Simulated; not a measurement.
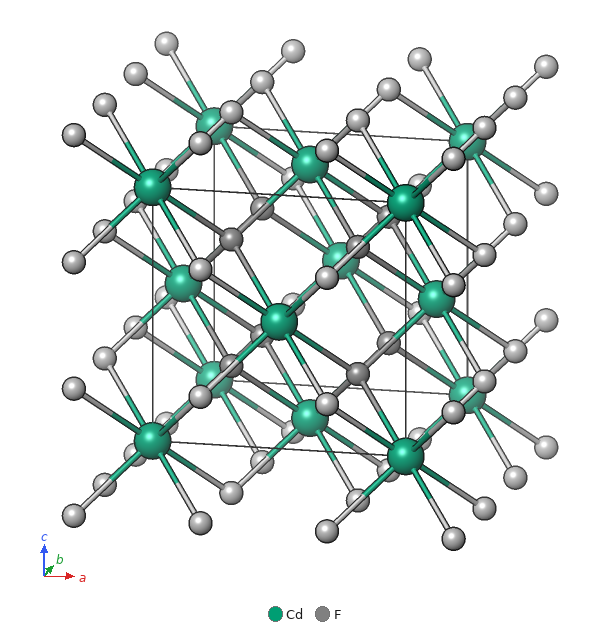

Crystal structure, ball-and-stick style, seen slightly off an axis. The drawn cell (a repeat of the simulation cell) is outlined; an atom on or near a face, edge or corner is repeated at each equivalent position. Neighbours across the faces are drawn wherever a bond reaches them, in fainter colours.

CdF2, a = 5.388 Å, b = 5.388 Å, c = 5.388 Å, α = 90.00°, β = 90.00°, γ = 90.65°. Strictly the space group is Immm (No. 71, within 0.01 Å). It is a distorted form of a face-centred cubic structure, space group Fm-3m (No. 225) within 0.25 Å: fluorite (CaF₂ type). Origin of the cell: a structure type filled with these elements by a generator (whether the compound takes this form wasn't checked). The cell was then strained or its atoms displaced on purpose. A calculation with the program used it as input.

This one geometry was computed with an electronic-structure code (DFT, plane waves, PAW) at three levels of theory: PBE, r2SCAN and HSE06. It was relaxed with r2SCAN and then strained.

Which level gives the highest pressure at this volume, and what does that say about its equilibrium volume?

Answer. Highest: PBE (5.4 GPa), which points to the largest equilibrium volume. Lowest, with the smallest volume: r2SCAN (0.0 GPa). Levels within 0.5 GPa of each other can't be told apart.

How does the band gap change with the level of theory?

Answer. PBE: a gap of 3.10 eV, indirect; r2SCAN: a gap of 3.79 eV, indirect; HSE06: a gap of 5.21 eV, indirect.

Collect the results in a table.

Answer.
| level | cutoff (eV) | k-mesh of the run's cell | gap (eV) | pressure (GPa) |
| --- | --- | --- | --- | --- |
| PBE | 420 | 8×8×8 | 3.10 | 5.4 |
| r2SCAN | 500 | 8×8×8 | 3.79 | 0.0 |
| HSE06 | 420 | 6×6×6 | 5.21 | 1.8 |

Gaps are taken on the k-mesh, the band path or extra points of each run.

Wall times with 3 atoms in the input: PBE single point, 1.2 s; r2SCAN single point, 2.7 s; HSE06 single point, 27 s. They ran on 4 threads of Arm Neoverse V2. Launch command: `dft run input.yaml --threads 4 --pin off --max-ram 3686MiB --backend cpu --events-out ev --progress --plain --runs-dir out`. This isn't a like-for-like benchmark. The hosts were shared with other jobs. The program was a development build.
